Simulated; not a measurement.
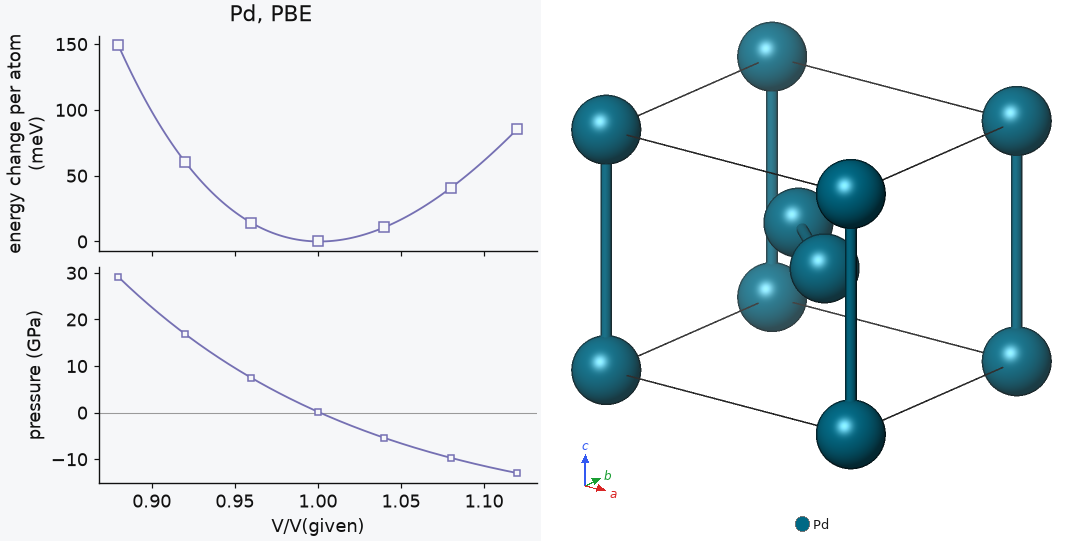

The picture above shows the energy change per atom and pressure against V/V(given) for Pd, space group P6/mmm (No. 191). The conventional cell is drawn beside the plot.

Structure:
```
Pd
1.0
     4.50623    0.00000    0.00000
    -2.25311    3.90251    0.00000
     0.00000    0.00000    2.67317
Pd
3
Cartesian
  -2.2531 3.9025 2.6732
  0.0000 2.6017 1.3366
  2.2531 1.3008 1.3366
```

How it was computed, with an electronic-structure code: plane-wave DFT, scalar-relativistic PAW made under PBE with cores redone for the functional, no dispersion; the given relaxed cell is scaled uniformly, energy at zero smearing counts from the unscaled cell, pressure at the given Fermi-Dirac smearing is positive in compression. Level: PBE, spin-polarised.

- wave cutoff: 420 eV
- smearing width: 0.05 eV
- k mesh: 9×9×13

V(given) is 15.67 Å³/atom.

What equilibrium volume and bulk modulus follow from the curve?

Answer. A third-order Birch–Murnaghan fit gives V0 = 15.69 Å³/atom, B0 = 158 GPa and B′ = 5.5.

Read off the course of the pressure.

Answer. It falls from 29.08 GPa at V/V(given) 0.88 to −12.99 GPa at 1.12, and changes sign near 1.00.

Caveats: search for a lower magnetic state is off.

Time and hardware: 7 timed runs behind this (PBE equation of state; inputs of 3 atoms) took 39 to 67 s of wall time each (median 48 s), on one thread of Intel Xeon Platinum 8259CL (Skylake/Cascade Lake). The hosts were shared, so the times are rough. The program was a development build.
